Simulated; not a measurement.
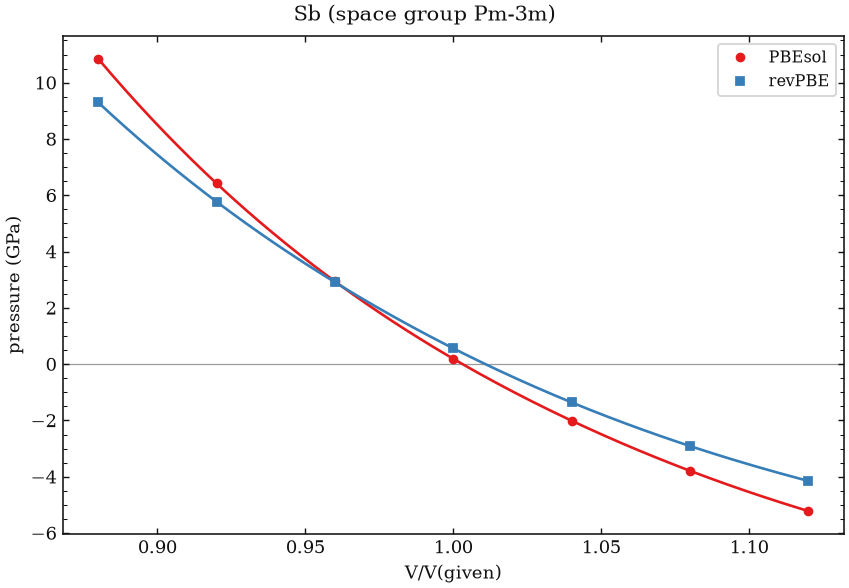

The figure shows the pressure against V/V(given), with one curve for each functional, for Sb (space group Pm-3m).

Calculation: plane-wave DFT, scalar-relativistic PAW made under PBE with cores redone for the functional, no dispersion; the given relaxed cell is scaled uniformly, energy at zero smearing counts from the unscaled cell, pressure at the given Fermi-Dirac smearing is positive in compression. All runs: no spin polarisation.

- wave cutoff: 420 eV
- smearing width: 0.1 eV

Settings that differ: PBEsol: k mesh 12×12×12; revPBE: k mesh 11×11×11; V(given) differs: PBEsol 28.63 Å³/atom, revPBE 30.45 Å³/atom.

Give the values behind the plot as a table.

PBEsol:
| V/V(given) | pressure (GPa) |
| --- | --- |
| 0.88 | 10.85 |
| 0.92 | 6.42 |
| 0.96 | 2.94 |
| 1.00 | 0.19 |
| 1.04 | −2.01 |
| 1.08 | −3.79 |
| 1.12 | −5.22 |

revPBE:
| V/V(given) | pressure (GPa) |
| --- | --- |
| 0.88 | 9.30 |
| 0.92 | 5.77 |
| 0.96 | 2.91 |
| 1.00 | 0.56 |
| 1.04 | −1.36 |
| 1.08 | −2.91 |
| 1.12 | −4.15 |

Wall-clock times: revPBE equation of state (7 runs), 0.4 to 0.59 s each on 2 threads (processor not recorded); PBEsol equation of state (7 runs), 0.77 to 1.4 s each on 2 threads of Arm Neoverse V1. Each time covers all that its run computed. Some hosts were shared with other jobs. The program was a development build.
